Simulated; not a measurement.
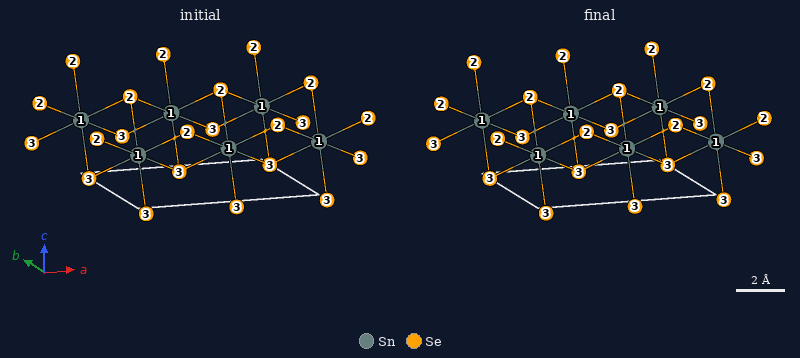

The structure of a slab of composition SnSe2 before (left) and after (right) a relaxation, at one scale.

A ball-and-stick model of the 2 × 1 repeat of the cell, outlined in the plane, without the vacuum, seen from a free direction.

All numbers below come from DFT, PBEsol, plane waves, PAW. Settings: plane-wave cutoff 420 eV; k-point mesh 12 × 12 × 1; occupations fermi dirac; smearing width 0.02 eV; no spin polarisation; cell and atoms relaxed; force threshold 0.005 eV/Å.

Describe what moved and what it gained.

Over 3 accepted moves (5 points after the start) the energy falls by 25.8 meV per cell of the calculation. The largest force component goes from 0.28 to 0.00061 eV/Å. The line search rejected the trial step at point 1 of the run, counted from 0. At 1 point the geometry stayed and the basis and grid were re-selected for the new cell (energy shift of 0.6 meV per cell of the calculation at most each time). The largest moves, 0.009 Å, are those of Se2 and Se3. Se3 goes along the normal (+c). Sn stays in place. In the plane the drawn cell goes a 7.732 → 7.604 Å (−1.7 %), b 3.866 → 3.802 Å (−1.7 %). Near-neighbour distances that change, for instance: Sn1–Se2 2.744 → 2.709 Å.

Time and hardware: the PBEsol relaxation behind this (3 atoms in its input) took 1.8 min (wall time) on one NVIDIA H100 GPU, with 2 threads of AMD EPYC 7R13 (Zen 3). The host was shared, and the program was a development build.
